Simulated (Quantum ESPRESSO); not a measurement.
## Projected density-of-states run of CuO (part 3 of 3)

Continued. System: CuO (Pm-3m, 4 atoms in the cell). Method: Kohn-Sham DFT of a periodic cell, LDA, DFT+U, GBRV 1.5 LDA, spin-polarised (Quantum ESPRESSO 7.5); cutoff 612.26 eV, 3×2×3 k-mesh, Gaussian smearing of 0.05 eV, collinear spins. The structure was built on a prototype by a generator; it need not be a known phase.

Geometry of the input (Å; fractional positions):
```
2.5526  0.0000  0.0000
0.0000  5.1051  0.0000
0.0000  0.0000  2.5526
Cu 0.0000  0.0000  0.0000
O  0.5000  0.2500  0.5000
Cu 0.0000  0.5000  0.0000
O  0.5000  0.7500  0.5000
```

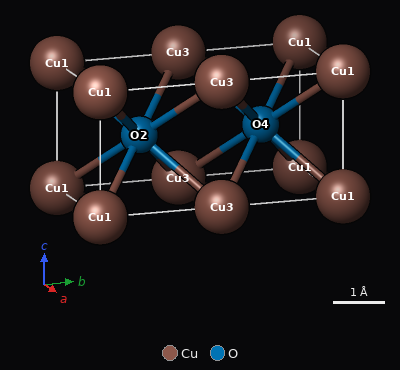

**Figure 1.** The structure (ball-and-stick view of the cell of the calculation, seen slightly off an axis; atoms are numbered from 1 in the order of the input).

### Log, continued
```
     =================== HUBBARD OCCUPATIONS ===================
     ------------------------ ATOM    1 ------------------------
     Tr[ns(  1)] (up, down, total) =   4.67751  4.73527  9.41278
     Atomic magnetic moment for atom   1 =  -0.05775
     SPIN  1
     eigenvalues:
       0.879  0.933  0.933  0.964  0.969
     eigenvectors (columns):
      -0.000  0.000 -0.000  0.500  0.866
      -1.000 -0.000 -0.000 -0.000 -0.000
       0.000  0.001 -1.000 -0.000  0.000
      -0.000  0.000 -0.000  0.866 -0.500
      -0.000  1.000  0.001 -0.000  0.000
     occupation matrix ns (before diag.):
       0.968 -0.000 -0.000 -0.002 -0.000
      -0.000  0.879  0.000 -0.000 -0.000
      -0.000  0.000  0.933 -0.000 -0.000
      -0.002 -0.000 -0.000  0.965 -0.000
      -0.000 -0.000 -0.000 -0.000  0.933
     SPIN  2
     eigenvalues:
       0.920  0.920  0.957  0.969  0.969
     eigenvectors (columns):
      -0.000  0.000 -0.000 -0.896  0.445
      -0.000 -0.000  1.000 -0.000  0.000
      -0.002 -1.000 -0.000  0.000  0.000
      -0.000  0.000 -0.000  0.445  0.896
       1.000 -0.002  0.000 -0.000  0.000
     occupation matrix ns (before diag.):
       0.969  0.000  0.000  0.000  0.000
       0.000  0.957 -0.000  0.000  0.000
       0.000 -0.000  0.920  0.000  0.000
       0.000  0.000  0.000  0.969  0.000
       0.000  0.000  0.000  0.000  0.920
     ------------------------ ATOM    3 ------------------------
     Tr[ns(  3)] (up, down, total) =   4.73533  4.67739  9.41272
     Atomic magnetic moment for atom   3 =   0.05794
     SPIN  1
     eigenvalues:
       0.920  0.920  0.957  0.969  0.969
     eigenvectors (columns):
      -0.000  0.000 -0.000 -0.840 -0.543
      -0.000 -0.000  1.000  0.000 -0.000
       1.000  0.001  0.000 -0.000  0.000
       0.000  0.000 -0.000  0.543 -0.840
      -0.001  1.000  0.000 -0.000  0.000
     occupation matrix ns (before diag.):
       0.969  0.000  0.000  0.000 -0.000
       0.000  0.957  0.000  0.000  0.000
       0.000  0.000  0.920 -0.000  0.000
       0.000  0.000 -0.000  0.969 -0.000
      -0.000  0.000  0.000 -0.000  0.920
     SPIN  2
     eigenvalues:
       0.879  0.933  0.933  0.964  0.969
     eigenvectors (columns):
      -0.000 -0.000 -0.000  0.499 -0.866
      -1.000 -0.000 -0.000 -0.000  0.000
      -0.000  0.002  1.000  0.000 -0.000
      -0.000 -0.000 -0.000  0.866  0.499
      -0.000  1.000 -0.002  0.000  0.000
     occupation matrix ns (before diag.):
       0.968 -0.000  0.000 -0.002  0.000
      -0.000  0.879 -0.000 -0.000 -0.000
       0.000 -0.000  0.933  0.000 -0.000
      -0.002 -0.000  0.000  0.965  0.000
       0.000 -0.000 -0.000  0.000  0.933

     Number of occupied Hubbard levels =   18.8255

 ------ SPIN UP ------------

          k = 0.0000 0.0000 0.0000 (  1173 PWs)   bands (ev):

   -95.8160 -95.7300 -53.6886 -53.6877 -53.6876 -53.6190 -53.5784 -53.5778
    -5.3649  -3.8376   5.8309   9.8115   9.8287  10.1481  10.1615  10.1630
    11.8857  12.0512  12.0523  12.3394  12.3498  12.3521  12.3622  12.5572
    14.7406  14.7428  15.9945  21.6072  23.2220  30.9195  30.9276  32.2455
    33.0031  33.0033  35.4596  35.4603  35.4606

          k = 0.0000 0.0000 0.3333 (  1138 PWs)   bands (ev):

   -95.8121 -95.7261 -53.7349 -53.6837 -53.6835 -53.6252 -53.6150 -53.5745
    -4.2921  -3.2561   6.9305   7.5696   9.0185  10.0704  10.4150  10.4283
    10.5314  11.0262  11.6821  12.0636  12.0781  12.1075  12.4228  13.8636
    14.3481  14.3530  19.7002  21.0009  25.2735  25.8431  27.5493  31.7649
    33.4347  33.6731  33.6763  36.6329  39.4986

          k = 0.0000-0.2500 0.0000 (  1108 PWs)   bands (ev):

   -95.8158 -95.7300 -53.6875 -53.6874 -53.6675 -53.6399 -53.5783 -53.5778
    -4.6902  -4.6890   8.0573   8.0749   9.9466  10.0088  10.7320  10.7328
    10.7387  10.7408  11.6818  11.7336  11.8891  12.3365  13.8965  13.8986
    13.8993  13.8997  18.6058  18.6119  27.5736  27.5837  31.4064  31.4193
    34.3240  34.3244  34.3381  34.3385  39.4575

          k = 0.0000-0.2500 0.3333 (  1142 PWs)   bands (ev):

   -95.8120 -95.7261 -53.7348 -53.6837 -53.6632 -53.6355 -53.6254 -53.5746
    -3.8142  -3.8125   7.6629   7.6717   9.2324   9.2494  10.5627  10.6191
    10.6600  10.9055  11.7015  11.8057  12.2108  12.2566  12.5557  12.5760
    14.1360  14.2357  21.0256  21.0332  25.9792  25.9931  28.3040  28.3109
    34.0909  34.0920  35.0785  35.0887  40.9886

          k = 0.3333 0.0000 0.0000 (  1138 PWs)   bands (ev):

   -95.8121 -95.7261 -53.7348 -53.6838 -53.6835 -53.6258 -53.6150 -53.5740
    -4.2921  -3.2561   6.9295   7.5696   9.0169  10.0705  10.4157  10.4277
    10.5314  11.0274  11.6822  12.0624  12.0777  12.1086  12.4227  13.8659
    14.3477  14.3547  19.6995  21.0009  25.2726  25.8422  27.5492  31.7652
    33.4344  33.6732  33.6762  36.6331  39.4986

          k = 0.3333 0.0000 0.3333 (  1151 PWs)   bands (ev):

   -95.8082 -95.7221 -53.7306 -53.7300 -53.6788 -53.6213 -53.6205 -53.6112
    -3.5449  -2.4962   7.6594   7.8954   8.0222   8.8448   8.9423  10.6361
    10.9446  11.6279  11.6669  11.9778  12.1891  12.3438  12.9026  13.2554
    14.0554  14.5518  21.1473  21.4127  23.7241  23.7592  25.9530  27.3842
    32.7633  34.0345  35.8697  36.6907  36.8445

          k = 0.3333 0.0000-0.3333 (  1151 PWs)   bands (ev):

   -95.8082 -95.7221 -53.7306 -53.7300 -53.6788 -53.6213 -53.6205 -53.6112
    -3.5449  -2.4962   7.6594   7.8954   8.0222   8.8448   8.9423  10.6361
    10.9446  11.6279  11.6669  11.9778  12.1891  12.3438  12.9026  13.2554
    14.0554  14.5518  21.1473  21.4127  23.7241  23.7592  25.9530  27.3842
    32.7633  34.0345  35.8697  36.6907  36.8445

          k = 0.3333-0.2500 0.0000 (  1142 PWs)   bands (ev):

   -95.8120 -95.7261 -53.7347 -53.6838 -53.6632 -53.6355 -53.6259 -53.5740
    -3.8141  -3.8125   7.6618   7.6706   9.2323   9.2490  10.5625  10.6191
    10.6606  10.9066  11.7014  11.8073  12.2107  12.2555  12.5557  12.5750
    14.1379  14.2376  21.0249  21.0325  25.9789  25.9928  28.3036  28.3105
    34.0910  34.0921  35.0787  35.0889  40.9887

          k = 0.3333-0.2500 0.3333 (  1148 PWs)   bands (ev):

   -95.8080 -95.7222 -53.7305 -53.7299 -53.6589 -53.6313 -53.6214 -53.6206
    -3.0680  -3.0623   8.2635   8.3401   8.3866   8.3955   9.6086   9.6784
    11.2257  11.2934  11.5853  11.6373  11.6437  11.7899  13.4100  13.4243
    14.0906  14.2379  21.2151  21.2218  25.4709  25.4813  25.6767  25.6888
    32.7652  32.7757  36.0033  36.0180  37.4555

          k = 0.3333-0.2500-0.3333 (  1148 PWs)   bands (ev):

   -95.8080 -95.7222 -53.7305 -53.7299 -53.6589 -53.6313 -53.6214 -53.6206
    -3.0680  -3.0623   8.2635   8.3401   8.3866   8.3955   9.6086   9.6784
    11.2257  11.2934  11.5853  11.6373  11.6437  11.7899  13.4100  13.4243
    14.0906  14.2379  21.2151  21.2218  25.4709  25.4813  25.6767  25.6888
    32.7652  32.7757  36.0033  36.0180  37.4555

 ------ SPIN DOWN ----------

          k = 0.0000 0.0000 0.0000 (  1173 PWs)   bands (ev):

   -95.8156 -95.7296 -53.6882 -53.6875 -53.6871 -53.6187 -53.5781 -53.5771
    -5.3651  -3.8378   5.8309   9.8118   9.8290  10.1483  10.1616  10.1633
    11.8867  12.0514  12.0529  12.3399  12.3494  12.3518  12.3619  12.5574
    14.7404  14.7428  15.9944  21.6071  23.2218  30.9196  30.9277  32.2455
    33.0031  33.0033  35.4596  35.4603  35.4606

          k = 0.0000 0.0000 0.3333 (  1138 PWs)   bands (ev):

   -95.8117 -95.7257 -53.7343 -53.6837 -53.6831 -53.6255 -53.6147 -53.5733
    -4.2923  -3.2564   6.9293   7.5696   9.0166  10.0707  10.4162  10.4277
    10.5317  11.0279  11.6828  12.0626  12.0780  12.1092  12.4230  13.8658
    14.3477  14.3548  19.6993  21.0009  25.2725  25.8421  27.5492  31.7653
    33.4345  33.6732  33.6761  36.6332  39.4987

          k = 0.0000-0.2500 0.0000 (  1108 PWs)   bands (ev):

   -95.8155 -95.7296 -53.6874 -53.6869 -53.6670 -53.6397 -53.5781 -53.5771
    -4.6903  -4.6893   8.0573   8.0748   9.9468  10.0092  10.7317  10.7336
    10.7390  10.7406  11.6821  11.7337  11.8901  12.3370  13.8973  13.8974
    13.8988  13.9004  18.6057  18.6118  27.5735  27.5837  31.4065  31.4194
    34.3241  34.3244  34.3380  34.3385  39.4578

          k = 0.0000-0.2500 0.3333 (  1142 PWs)   bands (ev):

   -95.8116 -95.7257 -53.7343 -53.6836 -53.6627 -53.6354 -53.6257 -53.5733
    -3.8142  -3.8128   7.6617   7.6704   9.2322   9.2490  10.5627  10.6194
    10.6613  10.9067  11.7028  11.8072  12.2107  12.2559  12.5556  12.5753
    14.1380  14.2376  21.0248  21.0323  25.9789  25.9928  28.3034  28.3105
    34.0910  34.0921  35.0787  35.0889  40.9887

          k = 0.3333 0.0000 0.0000 (  1138 PWs)   bands (ev):

   -95.8117 -95.7257 -53.7347 -53.6833 -53.6831 -53.6245 -53.6147 -53.5743
    -4.2924  -3.2564   6.9305   7.5695   9.0185  10.0708  10.4154  10.4286
    10.5316  11.0263  11.6828  12.0640  12.0783  12.1078  12.4231  13.8632
    14.3482  14.3530  19.7001  21.0009  25.2734  25.8430  27.5492  31.7649
    33.4346  33.6731  33.6763  36.6330  39.4987

          k = 0.3333 0.0000 0.3333 (  1151 PWs)   bands (ev):

   -95.8078 -95.7217 -53.7303 -53.7296 -53.6784 -53.6210 -53.6199 -53.6109
    -3.5451  -2.4965   7.6595   7.8953   8.0223   8.8446   8.9423  10.6365
    10.9449  11.6283  11.6672  11.9783  12.1895  12.3440  12.9028  13.2558
    14.0554  14.5519  21.1472  21.4127  23.7241  23.7592  25.9530  27.3841
    32.7634  34.0345  35.8697  36.6906  36.8445

          k = 0.3333 0.0000-0.3333 (  1151 PWs)   bands (ev):

   -95.8078 -95.7217 -53.7303 -53.7296 -53.6784 -53.6210 -53.6199 -53.6109
    -3.5451  -2.4965   7.6595   7.8953   8.0223   8.8446   8.9423  10.6365
    10.9449  11.6283  11.6672  11.9783  12.1895  12.3440  12.9028  13.2558
    14.0554  14.5519  21.1472  21.4127  23.7241  23.7592  25.9530  27.3841
    32.7634  34.0345  35.8697  36.6906  36.8445

          k = 0.3333-0.2500 0.0000 (  1142 PWs)   bands (ev):

   -95.8116 -95.7257 -53.7347 -53.6832 -53.6627 -53.6354 -53.6247 -53.5743
    -3.8143  -3.8129   7.6629   7.6716   9.2325   9.2493  10.5631  10.6193
    10.6604  10.9057  11.7013  11.8064  12.2113  12.2567  12.5564  12.5759
    14.1359  14.2356  21.0255  21.0330  25.9792  25.9930  28.3039  28.3110
    34.0909  34.0920  35.0786  35.0887  40.9887

          k = 0.3333-0.2500 0.3333 (  1148 PWs)   bands (ev):

   -95.8077 -95.7218 -53.7302 -53.7295 -53.6584 -53.6311 -53.6211 -53.6200
    -3.0682  -3.0626   8.2636   8.3400   8.3866   8.3955   9.6087   9.6783
    11.2262  11.2936  11.5856  11.6379  11.6440  11.7903  13.4102  13.4244
    14.0909  14.2381  21.2151  21.2217  25.4709  25.4813  25.6767  25.6887
    32.7652  32.7758  36.0032  36.0180  37.4554

          k = 0.3333-0.2500-0.3333 (  1148 PWs)   bands (ev):

   -95.8077 -95.7218 -53.7302 -53.7295 -53.6584 -53.6311 -53.6211 -53.6200
    -3.0682  -3.0626   8.2636   8.3400   8.3866   8.3955   9.6087   9.6783
    11.2262  11.2936  11.5856  11.6379  11.6440  11.7903  13.4102  13.4244
    14.0909  14.2381  21.2151  21.2217  25.4709  25.4813  25.6767  25.6887
    32.7652  32.7758  36.0032  36.0180  37.4554

     the Fermi energy is    14.2373 ev

!    total energy              =    -871.18455673 Ry
     estimated scf accuracy    <       0.00000025 Ry
     smearing contrib. (-TS)   =      -0.00093490 Ry
     internal energy E=F+TS    =    -871.18362183 Ry

     The total energy is F=E-TS. E is the sum of the following terms:
     one-electron contribution =    -543.41322145 Ry
     hartree contribution      =     305.90588849 Ry
     xc contribution           =     -90.98768247 Ry
     ewald contribution        =    -542.84876247 Ry
     Hubbard energy            =       0.16015607 Ry

     total magnetization       =     0.00 Bohr mag/cell
     absolute magnetization    =     0.17 Bohr mag/cell

     convergence has been achieved in  49 iterations

     Forces acting on atoms (cartesian axes, Ry/au):

     atom    1 type  1   force =    -0.00000093    0.00058674    0.00000162
     atom    2 type  2   force =     0.00000046   -0.00001673   -0.00000088
     atom    3 type  3   force =     0.00000010   -0.00051533    0.00000007
     atom    4 type  4   force =     0.00000036   -0.00005468   -0.00000081

     Total force =     0.000783     Total SCF correction =     0.001589
     SCF correction compared to forces is large: reduce conv_thr to get better values

=------------------------------------------------------------------------------=
   JOB DONE.
=------------------------------------------------------------------------------=
```

### File start.out
```
[... set-up as in the main run ...]
     Self-consistent Calculation

     iteration #  1     ecut=    45.00 Ry     beta= 0.30
     Davidson diagonalization with overlap
     ethr =  1.00E-02,  avg # of iterations =  4.8

     =================== HUBBARD OCCUPATIONS ===================
     ------------------------ ATOM    1 ------------------------
     Tr[ns(  1)] (up, down, total) =   4.74860  3.79658  8.54518
     Atomic magnetic moment for atom   1 =   0.95202
     SPIN  1
     eigenvalues:
       0.927  0.932  0.960  0.960  0.969
     eigenvectors (columns):
      -0.857 -0.515  0.001 -0.002  0.002
       0.001  0.000  0.007  0.002  1.000
       0.001 -0.002 -0.819 -0.573  0.007
       0.515 -0.857  0.002  0.001 -0.000
      -0.001 -0.001 -0.573  0.819  0.003
     occupation matrix ns (before diag.):
       0.929  0.000  0.000  0.002 -0.000
       0.000  0.969  0.000 -0.000  0.000
       0.000  0.000  0.960 -0.000 -0.000
       0.002 -0.000 -0.000  0.931 -0.000
      -0.000  0.000 -0.000 -0.000  0.960
     SPIN  2
     eigenvalues:
       0.575  0.732  0.732  0.866  0.892
     eigenvectors (columns):
       0.001  0.001 -0.001 -0.498 -0.867
       1.000 -0.001 -0.001  0.001  0.000
       0.001  0.893 -0.451 -0.000  0.002
       0.001 -0.001 -0.000 -0.867  0.498
       0.001  0.451  0.893 -0.001  0.000
     occupation matrix ns (before diag.):
       0.886 -0.000 -0.000 -0.012  0.000
      -0.000  0.575 -0.000 -0.000 -0.000
      -0.000 -0.000  0.732  0.000 -0.000
      -0.012 -0.000  0.000  0.872  0.000
       0.000 -0.000 -0.000  0.000  0.732
     ------------------------ ATOM    3 ------------------------
     Tr[ns(  3)] (up, down, total) =   3.79240  4.74858  8.54098
     Atomic magnetic moment for atom   3 =  -0.95617
     SPIN  1
     eigenvalues:
       0.572  0.731  0.732  0.865  0.892
     eigenvectors (columns):
       0.000 -0.000  0.001 -0.503  0.864
      -1.000 -0.005 -0.003  0.000  0.000
       0.002 -0.743  0.669  0.000 -0.001
      -0.000 -0.000 -0.001 -0.864 -0.503
      -0.005  0.669  0.743 -0.000 -0.001
     occupation matrix ns (before diag.):
       0.885  0.000 -0.000 -0.012 -0.000
       0.000  0.572  0.000 -0.000 -0.001
      -0.000  0.000  0.731  0.000  0.001
      -0.012 -0.000  0.000  0.872  0.000
      -0.000 -0.001  0.001  0.000  0.731
     SPIN  2
     eigenvalues:
       0.927  0.932  0.960  0.960  0.969
     eigenvectors (columns):
       0.863  0.505 -0.002 -0.001 -0.000
      -0.000  0.000  0.000  0.003 -1.000
      -0.001 -0.002 -0.647 -0.763 -0.002
      -0.505  0.863 -0.002 -0.000  0.000
      -0.000 -0.002 -0.763  0.647  0.002
     occupation matrix ns (before diag.):
       0.928  0.000  0.000  0.002  0.000
       0.000  0.969  0.000 -0.000 -0.000
       0.000  0.000  0.960  0.000 -0.000
       0.002 -0.000  0.000  0.931  0.000
       0.000 -0.000 -0.000  0.000  0.960

     Number of occupied Hubbard levels =   17.0862

     Magnetic moment per site  (integrated on atomic sphere of radius R)
     atom   1 (R=0.357)  charge= 16.2226  magn=  0.9414
     atom   2 (R=0.357)  charge=  6.3484  magn= -0.0001
     atom   3 (R=0.357)  charge= 16.2185  magn= -0.9454
     atom   4 (R=0.357)  charge=  6.3483  magn= -0.0001

[... levels at each k point ...]
     the Fermi energy is    17.6875 ev

!    total energy              =    -868.38021615 Ry
     estimated scf accuracy    <       3.58588411 Ry
     smearing contrib. (-TS)   =      -0.00169224 Ry
     internal energy E=F+TS    =    -868.37852392 Ry

     The total energy is F=E-TS. E is the sum of the following terms:
     one-electron contribution =    -497.79003123 Ry
     hartree contribution      =     258.66567259 Ry
     xc contribution           =     -86.72502212 Ry
     ewald contribution        =    -542.84876247 Ry
     Hubbard energy            =       0.31961932 Ry

     total magnetization       =    -0.00 Bohr mag/cell
     absolute magnetization    =     1.98 Bohr mag/cell

     convergence has been achieved in   1 iterations

=------------------------------------------------------------------------------=
   JOB DONE.
=------------------------------------------------------------------------------=
```

### File occup.txt
```
 1.0000  0.0000  0.0000  0.0000  0.0000
 0.0000  1.0000  0.0000  0.0000  0.0000
 0.0000  0.0000  1.0000  0.0000  0.0000
 0.0000  0.0000  0.0000  1.0000  0.0000
 0.0000  0.0000  0.0000  0.0000  1.0000
 1.0000  0.0000  0.0000  0.0000  0.0000
 0.0000  1.0000  0.0000  0.0000  0.0000
 0.0000  0.0000  1.0000  0.0000  0.0000
 0.0000  0.0000  0.0000  1.0000  0.0000
 0.0000  0.0000  0.0000  0.0000  0.0000
 0.0000  0.0000  0.0000  0.0000  0.0000
 0.0000  0.0000  0.0000  0.0000  0.0000
 0.0000  0.0000  0.0000  0.0000  0.0000
 0.0000  0.0000  0.0000  0.0000  0.0000
 0.0000  0.0000  0.0000  0.0000  0.0000
 0.0000  0.0000  0.0000  0.0000  0.0000
 0.0000  0.0000  0.0000  0.0000  0.0000
 0.0000  0.0000  0.0000  0.0000  0.0000
 0.0000  0.0000  0.0000  0.0000  0.0000
 0.0000  0.0000  0.0000  0.0000  0.0000
 1.0000  0.0000  0.0000  0.0000  0.0000
 0.0000  1.0000  0.0000  0.0000  0.0000
 0.0000  0.0000  1.0000  0.0000  0.0000
 0.0000  0.0000  0.0000  1.0000  0.0000
 0.0000  0.0000  0.0000  0.0000  0.0000
 1.0000  0.0000  0.0000  0.0000  0.0000
 0.0000  1.0000  0.0000  0.0000  0.0000
 0.0000  0.0000  1.0000  0.0000  0.0000
 0.0000  0.0000  0.0000  1.0000  0.0000
 0.0000  0.0000  0.0000  0.0000  1.0000
 0.0000  0.0000  0.0000  0.0000  0.0000
 0.0000  0.0000  0.0000  0.0000  0.0000
 0.0000  0.0000  0.0000  0.0000  0.0000
 0.0000  0.0000  0.0000  0.0000  0.0000
 0.0000  0.0000  0.0000  0.0000  0.0000
 0.0000  0.0000  0.0000  0.0000  0.0000
 0.0000  0.0000  0.0000  0.0000  0.0000
 0.0000  0.0000  0.0000  0.0000  0.0000
 0.0000  0.0000  0.0000  0.0000  0.0000
 0.0000  0.0000  0.0000  0.0000  0.0000
```

### Results in brief

```csv
quantity,value
outcome,converged
space group (tolerance 0.01 Å),Pm-3m (221)
electrons treated,50
free energy,−11853.0697 eV
Fermi energy,14.237 eV
gap on the k-point mesh,none (metallic)
net moment of the cell,0.00 μB
integrated absolute moment,0.17 μB
largest force (length of the vector),0.015 eV/Å
hardware,"1 thread of Arm Neoverse V1, 24 GiB of memory available, shared host"
wall time,2.4 min
peak memory,0.14 GiB
```

### Remarks

Notes on the run: SCF correction compared to forces is large. Points of doubt noted for this run: coarse mesh. The k-point mesh may be coarse for a cell of this size, so the results may not be converged.
